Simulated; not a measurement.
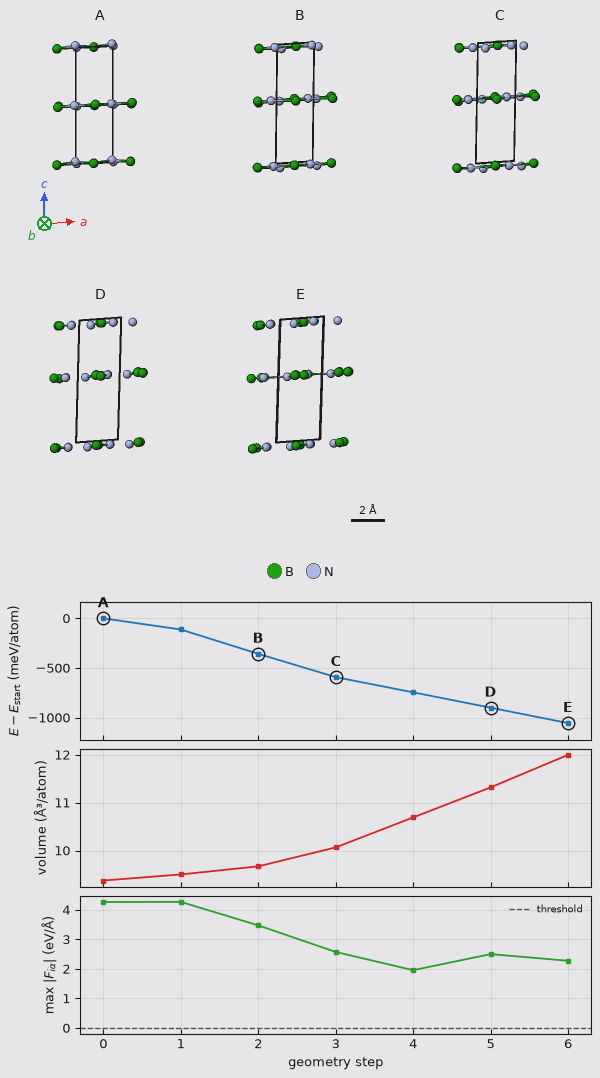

Frames of a relaxation of solid BN (built on the litharge type) (coarse preliminary run), marked on the history of the run. The picture is a ball-and-stick view of the cell of the calculation, seen along the b axis.

All numbers below come from DFT r2SCAN, scalar-relativistic, plane waves, PAW. Settings: plane-wave cutoff 500 eV; k-point mesh 10 × 6 × 4; occupations gaussian; smearing width 0.1 eV; no spin polarisation; cell and atoms relaxed; force threshold 0.015 eV/Å; at most 120 steps.

Question: What happens along the run?

Answer: The run was cut off at its time limit before it had confirmed the relaxation, so the last structure need not be the relaxed one. After 6 geometry steps the energy has fallen by 1055 meV per atom. The largest force component goes from 4.3 to 2.3 eV/Å. The pressure goes from 0.16 to 1.14 GPa. An N atom moves most relative to the cell: 0.86 Å in a general direction near +a. Largest moves by element: N 0.86 Å, B 0.46 Å. The volume changes by +28.0 %, with a 2.298 → 2.729 Å (+18.8 %), b 4.504 → 4.613 Å (+2.4 %), c 7.256 → 7.675 Å (+5.8 %), α 88.8° → 88.1°, β 87.1° → 84.0°, γ 89.4° → 88.0°. Near-neighbour distances that change, for instance: B–N 1.728 → 2.844 Å, B–N 1.633 → 2.628 Å, B–N 1.693 → 2.594 Å, B–N 1.589 → 2.469 Å. Bonds break, among them: B–N (1.59 → 2.47 Å), B–N (1.63 → 2.41 Å), B–N (1.63 → 2.63 Å), B–N (1.69 → 2.59 Å). Bond angles that change, for instance: B–N–B 178.1° → 137.2°, B–N–B 92.4° → 131.6°, B–N–B 96.8° → 135.8°. The space group stays P1 (No. 1). Cost: 8.2 min on 1 thread of Arm Neoverse V2, with other jobs on the host, peak memory 0.58 GiB. From step 0 to 2: an N atom moves most (0.36 Å), volume +3.2 %, energy −357 meV per atom. From step 2 to 3: an N atom moves most (0.20 Å), volume +4.1 %, energy −235 meV per atom. From step 3 to 5: an N atom moves most (0.21 Å), volume +12.5 %, energy −308 meV per atom. From step 5 to 6: B atoms move most (0.14 Å), volume +6.0 %, energy −155 meV per atom.

Limits of the set-up: layers or molecules are held without a dispersion correction, so any spacing between them is unreliable.
